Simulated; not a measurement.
SnO$_{2}$

The calculation's input:

```
crystal:
  lattice:
    - [3.5490131225, 0.0, 0.0]
    - [0.0, 3.5490131225, 0.0]
    - [0.0, 0.0, 5.4292608834]
  atoms:
    - { symbol: Sn, position: [0.5, 0.5, 0.5] }
    - { symbol: Sn, position: [0.0, 0.0, 0.0] }
    - { symbol: O, position: [0.0, 0.5, 0.6771525376] }
    - { symbol: O, position: [0.5, 0.0, 0.8228474624] }
    - { symbol: O, position: [0.5, 0.0, 0.3228474624] }
    - { symbol: O, position: [0.0, 0.5, 0.1771525376] }
kpoints:
  mp_grid: { grid: [8, 8, 6] }
  band_path:
    path:
      - [0.0, 0.0, 0.0]
      - [0.0, 0.5, 0.0]
      - [0.5, 0.5, 0.0]
      - [0.0, 0.0, 0.5]
      - [0.0, 0.5, 0.5]
      - [0.5, 0.5, 0.5]
    npoints: 1
hamiltonian:
  xc: pbe
scf:
  occupations: { method: fermi_dirac, width: 0.02 }
  n_extra_bands: 10
magnetization:
  noncollinear: true
  spin_orbit: true
output:
  forces: true
  stress: true
  eigenvalues: true
  write_density: true
  write_potential: true
  elf: true
  volumetric_format: npy
```

Below, planes, directions and counts refer to the conventional cell (a = 3.55 Å, b = 3.55 Å, c = 5.43 Å, α = 90.00°, β = 90.00°, γ = 90.00°).

Space group P4₂/nmc; a cell that goes back to a database of computed crystals (as listed there, or changed since), not necessarily the ambient phase; started from the tetragonal host prototype, which need not be the ambient phase; computed pressure about 8 GPa in this cell.

All numbers below come from an electronic-structure code, DFT, PBE with spin-orbit coupling, plane waves, PAW.

In a PAW calculation such maps are meaningful between the atoms, not at the nuclei.

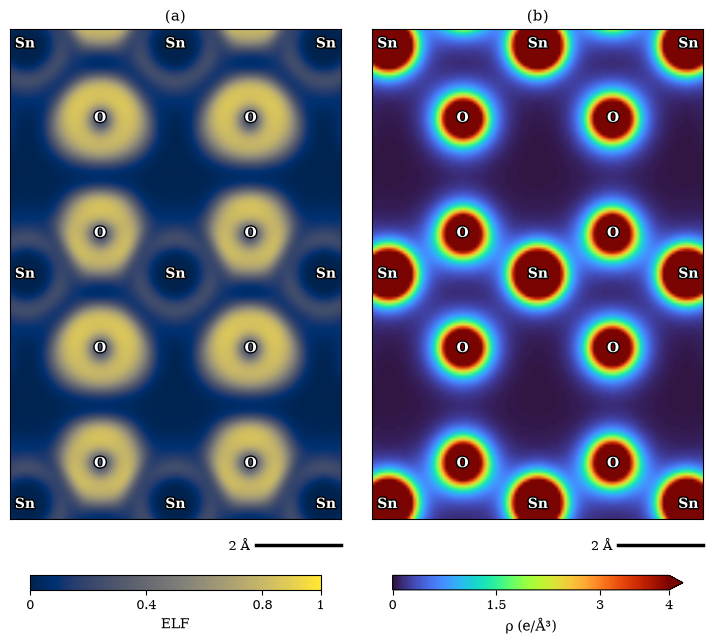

Figure 1. (a) electron localisation function; (b) valence charge density (pseudo) on the (100) plane of the conventional cell.

Question: Interpret the plot.

Answer:
- Atoms in the plane: Sn and O.
- Sn–O (2.02 Å): ρ at the midpoint is about 0.73 e/Å³; the ELF peaks at about 0.80 in the valence shell of O, 0.6 Å from its nucleus, and is about 0.25 at the midpoint; no localised pair shows between them.
- Between the atoms the lowest density in this plane is 0.02 e/Å³.

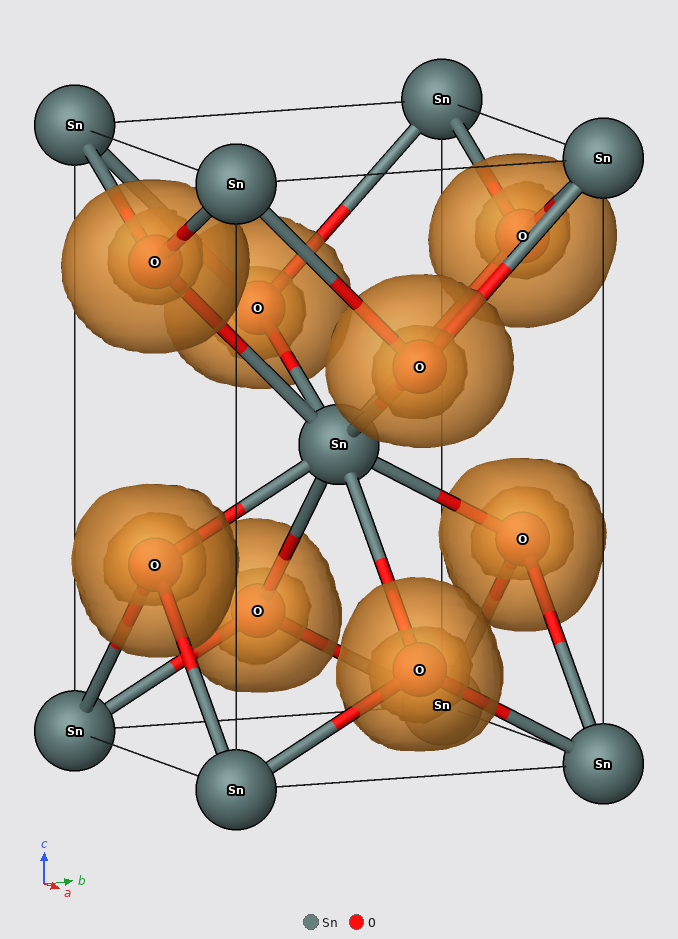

Figure 2. Isosurface of the electron localisation function at 0.75 (orange), seen slightly off an axis. Only the valence region is drawn (cores and ρ < 0.01 e/Å³ removed). Sticks mark near contacts.

Question: Where are the electrons localised?

Answer: The surface consists of four regions wrapped around O (the valence shell of each), counted in one cell of 6 atoms. Regions shared between cells count once.

Question: Metal or insulator at this level of theory?

Answer: It is gapped, with a Kohn–Sham gap of 1.1 eV on the k-point mesh (the band edges may lie off the mesh, which would make the gap smaller).

The run behind this (6 atoms in its input) took 5.2 s of wall time on one NVIDIA H100 GPU, with 2 threads of AMD EPYC 7R13 (Zen 3). The machine was shared with other jobs. The program was a development build.
